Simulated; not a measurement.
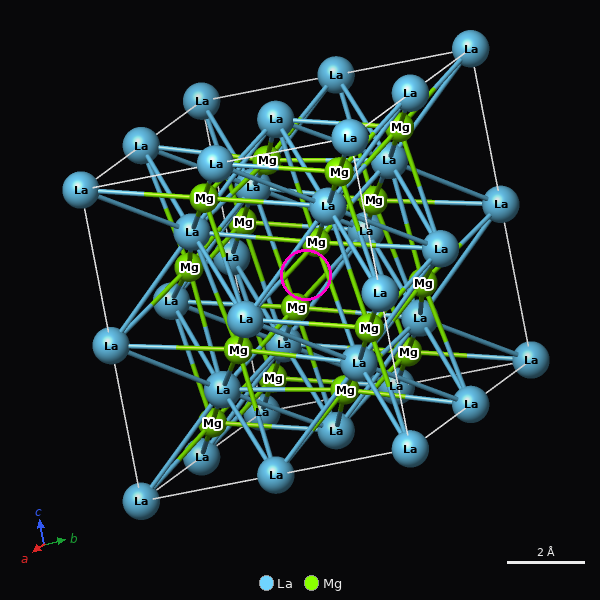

A ball-and-stick rendering, viewed slightly off an axis. Atoms at the boundary of the supercell (the box) are drawn once for each face, edge or corner they touch. The host is LaMg, in a cell of 32 sites, and the cell is neutral. A ring marks the defect's site.

**How does this supercell depart from the perfect host?**

A lanthanum vacancy. Around the empty site lie eight Mg at about 3.2 Å.

The atoms were relaxed in the host's cell with DFT PBEsol, scalar-relativistic, plane waves, PAW.

Timing: the PBEsol relaxation behind this needed 21 s of wall time on 8 threads of Intel Xeon 6975P-C (Granite Rapids). Shared machine; development build.
